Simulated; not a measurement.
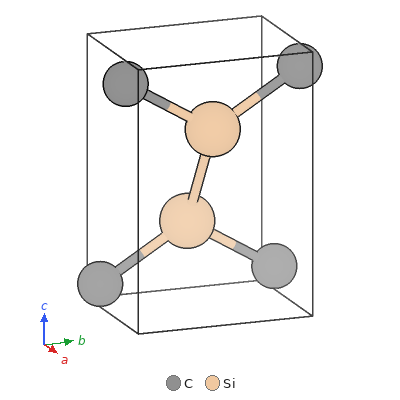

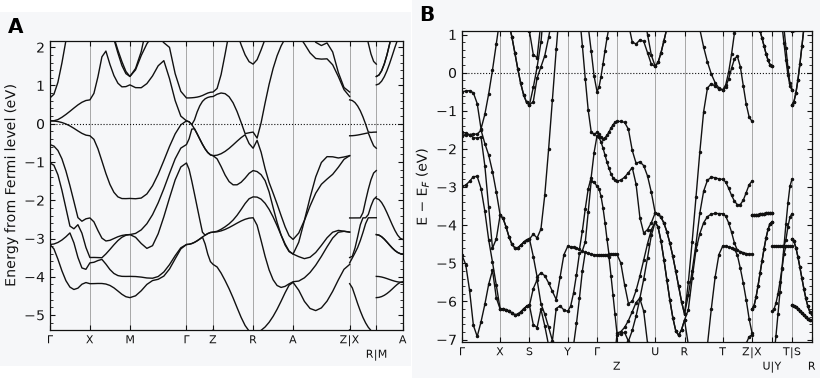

The first picture shows a structure, the second two computed band structures of different materials (energies from the Fermi level, put mid-gap where there is a gap). The structure was calculated with DFT, PBE, plane waves, PAW, no spin polarisation.

Q: Which plot belongs to the structure shown?

A: B. The structure is SiC, space group Pmma, 4 atoms in the cell, and the calculation gives a metal. The other plot: A is CdGeAs$_{2}$, space group P-4m2, 4 atoms in the cell (PBE, metal).

Time and hardware: of two timed runs behind this (PBE band structure; inputs of 4 atoms), the shorter needed 1.1 s of wall time and the longer 5.5 s, on 2 threads (processor not recorded). The program was a development build.
